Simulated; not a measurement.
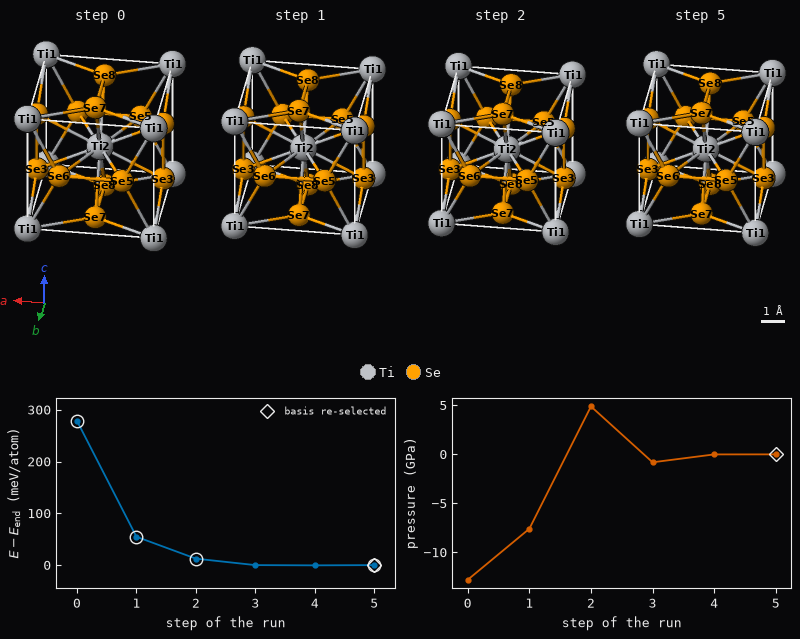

Frames of a relaxation of a crystal of TiSe₃ (built on the A15_223 type) (coarse preliminary run), marked on the history of the run. Style: ball-and-stick. Shown: the cell of the calculation, from a free direction.

Case: A15 type (Pm-3n, No. 223).

These are results of an electronic-structure code, DFT PBE, scalar-relativistic, plane waves, PAW, not measurements.

Input file:
```yaml
crystal:
  lattice:
    - [5.7746995762, 0.0, 0.0]
    - [0.0, 5.7746995762, 0.0]
    - [0.0, 0.0, 5.7746995762]
  atoms:
    - { symbol: Ti, position: [0.0, 0.0, 0.0], spin: 1.01 }
    - { symbol: Ti, position: [0.5, 0.5, 0.5], spin: 1.01 }
    - { symbol: Se, position: [0.0, 0.5, 0.25], spin: -0.2 }
    - { symbol: Se, position: [0.0, 0.5, 0.75], spin: -0.2 }
    - { symbol: Se, position: [0.25, 0.0, 0.5], spin: -0.2 }
    - { symbol: Se, position: [0.75, 0.0, 0.5], spin: -0.2 }
    - { symbol: Se, position: [0.5, 0.75, 0.0], spin: -0.2 }
    - { symbol: Se, position: [0.5, 0.25, 0.0], spin: -0.2 }
basis:
  ecutwfc: 420
kpoints:
  mp_grid: { grid: [4, 4, 4] }
hamiltonian:
  xc: pbe
scf:
  occupations: { method: gaussian, width: 0.1 }
  lower_state_search: "off"
output:
  forces: true
  stress: true
  eigenvalues: true
  populations: true
magnetization:
  spin_polarized: true
relax:
  adjacent_minimum: "off"
  f_tol: 0.04
  max_steps: 70
  cell: { stress_tol: 0.4 }
```

Run as
```bash
dft run input.yaml --threads 1 --pin off --max-ram 2560MiB --backend cpu --events-out ev --progress --plain --runs-dir out
```

> What happens along the run?

The atoms keep their places relative to the cell (all moves are under 0.005 Å). The volume changes by −22.7 %, with a = b = c 5.775 → 5.301 Å (−8.2 %). Among the contacts that change: Ti1–Se3 3.228 → 2.963 Å, Se3–Se4 2.887 → 2.650 Å. The space group stays Pm-3n (No. 223). After 4 accepted moves (5 points after the start) the energy has fallen by 279 meV per atom. All forces vanish by symmetry, so only the cell relaxes. Pressure: −12.79 GPa at the start and −0.01 GPa at the end. The SCF was repeated once at an unchanged geometry on a basis and grid sized afresh for the cell, which shifted the energy by 0.5 meV per atom at most. Cost: 3.2 min on 1 thread of Arm Neoverse V1, with other jobs on the host, peak memory 0.61 GiB. Energy changes below include the shifts from bases selected anew. From step 0 to 1: volume −13.9 %, energy −224 meV per atom. From step 1 to 2: volume −14.5 %, energy −42.3 meV per atom. From step 2 to 5: volume +5.0 %, energy −12.4 meV per atom.

```csv
step,"E − E(0), meV/atom","pressure, GPa","volume, Å³/atom",note
0,0.00,-12.79,24.071,
1,-223.82,-7.59,20.720,
2,-266.11,4.88,17.723,
3,-278.57,-0.81,18.786,
4,-279.02,-0.01,18.615,
5,-278.55,-0.01,18.615,"same geometry, new basis"
```
